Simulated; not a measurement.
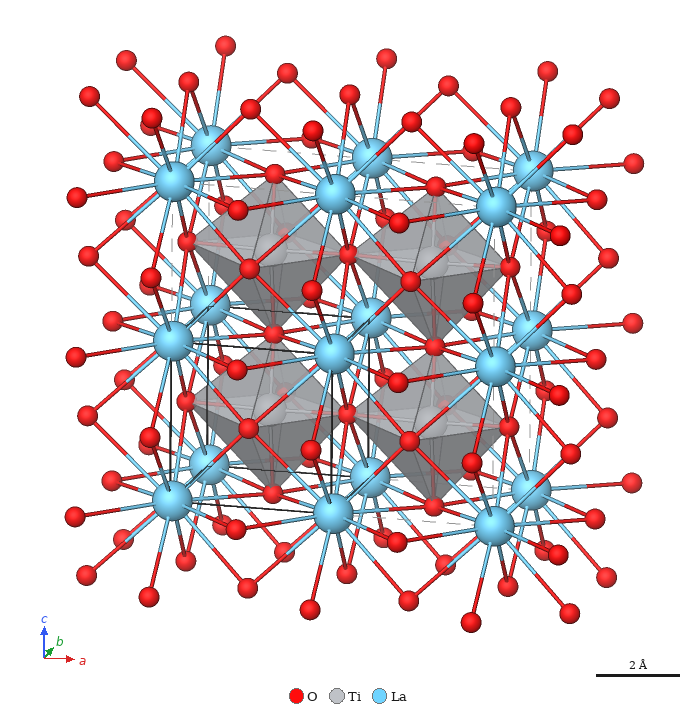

Drawn in the polyhedral manner and seen slightly off an axis. Shown are 2×1×2 repeats of the unit cell, one of them outlined in solid lines. Some neighbours outside the box are added. Cell: a = 3.997 Å, b = 3.833 Å, c = 3.945 Å, α = 88.52°, β = 91.40°, γ = 89.71°.

Summary of the structure:

The structure is one of LaTiO3. The space group is P1: only translations remain. It is a distorted form of a primitive cubic structure, space group Pm-3m (No. 221) within 0.45 Å: cubic perovskite. Cell content 1 La, 1 Ti, 3 O; Z = 1. The polyhedra are TiO6 octahedra; they share corners. Each O atom is coordinated by four La and two Ti in a distorted octahedral arrangement (about 2.6 to 2.9 Å to La, 1.8 to 2.1 Å to Ti). The neighbours of Ti are six O in a distorted octahedral arrangement at about 1.8 to 2.1 Å. La is coordinated by twelve O in a distorted cuboctahedral arrangement at about 2.6 to 2.9 Å. The bonds build a three-dimensional framework.

Provenance: a known structure type with the cell strained and the atoms shaken on purpose; not relaxed. It was run through an electronic-structure code as a DFT input.

At this level of theory the cell isn't at rest (compressed, at 6 GPa and force components up to 1.8 eV/Å), so its distances can differ from those at equilibrium, the more so the softer the solid.

Time and hardware: the run behind this (5 atoms in its input) took 20 s of wall time on one thread (processor not recorded). The program was a development build.
